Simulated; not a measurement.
System: BN, space group Pm-3m, 2 atoms in the cell, CsCl type.

```cif
data_structure
_symmetry_space_group_name_H-M 'P 1'
_symmetry_Int_Tables_number 1
_cell_length_a 2.3148
_cell_length_b 2.3148
_cell_length_c 2.3148
_cell_angle_alpha 90.000
_cell_angle_beta 90.000
_cell_angle_gamma 90.000
_cell_volume 12.40
loop_
_atom_site_label
_atom_site_type_symbol
_atom_site_fract_x
_atom_site_fract_y
_atom_site_fract_z
_atom_site_occupancy
B1 B 0.00000 0.00000 0.00000 1
N1 N 0.50000 0.50000 0.50000 1
```

DFT, PBE, plane waves, PAW, no spin polarisation, 10×10×10 k mesh, 420 eV cutoff, Fermi-Dirac smearing of 0.02 eV.

What does the calculation give for the electronic structure? The path is Γ–X–M–Γ–R–X|R–M.

A metal: 5 bands cross the Fermi level along this path. Bands cross the Fermi level on every line of the path. At Γ the nearest levels lie 2.02 eV below and 1.66 eV above the Fermi level.

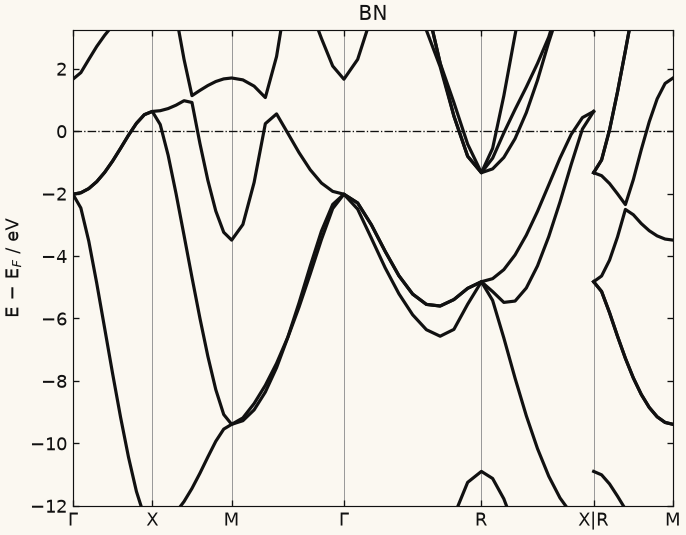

Band structure. Energies are counted from the Fermi level.

Cost: the PBE band structure behind this (2 atoms in its input) took 1 s of wall time on 2 threads (processor not recorded). Command: `dft run input.yaml --threads 2 --pin off --max-ram 2211MiB --backend cpu --events-out ev --progress --plain --runs-dir out`. The program was a development build.
